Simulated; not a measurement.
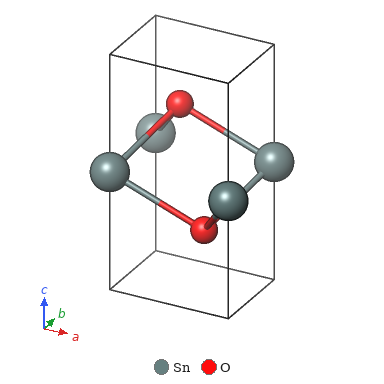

System: SnO₂, space group P-3m1 (No. 164) (cell built by us, not taken from a database). The picture shows the conventional cell.

Structure:
```
Sn O
1.0
     3.21639    0.00000    0.00000
    -1.60819    2.78547    0.00000
     0.00000    0.00000    4.59427
Sn O
1 2
Direct
  0.00000 0.00000 0.50000
  0.33333 0.66667 0.71998
  0.66667 0.33333 0.28002
```

Method: third-order Birch-Murnaghan fit to density functional energies at scaled volumes of the given relaxed cell, shape and atoms relaxed at each volume; energies count from the fitted minimum; plane waves with PAW datasets, Γ-centred k mesh. Level: PBE with D3(BJ), no spin polarisation.

wave cutoff 420 eV; k mesh 12×12×6; occupations Gaussian; smearing width 0.02 eV.

Predict the energy above the minimum against volume. The volume takes the values 12.074, 12.485, 12.897, 13.309, 13.720, 14.132, 14.543, 15.092 Å³/atom.

A third-order Birch–Murnaghan fit gives V0 = 13.72 Å³/atom, B0 = 29.4 GPa. The energy above the minimum is 30.5 meV/atom at volume 12.074 Å³/atom and 8.1 meV/atom at 15.092 Å³/atom; the lowest computed point is at volume 13.720 Å³/atom (0.0 meV/atom), and no other minimum shows.

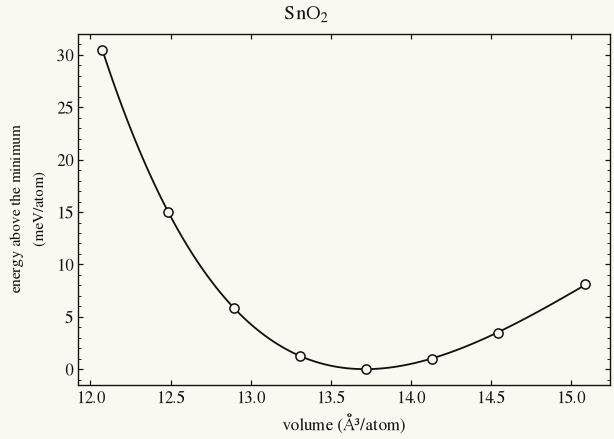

Limits of the calculation: pressure derivative unusual.

Wall times with 3 atoms in the input, where recorded: PBE+D3(BJ) cell relaxation, 14 s; PBE+D3(BJ) fixed-volume relaxation (7 runs), 19 to 26 s each. They ran on one thread of Arm Neoverse V2. The times give a sense of scale, and aren't a controlled comparison. The hosts were shared, and the program was a development build.
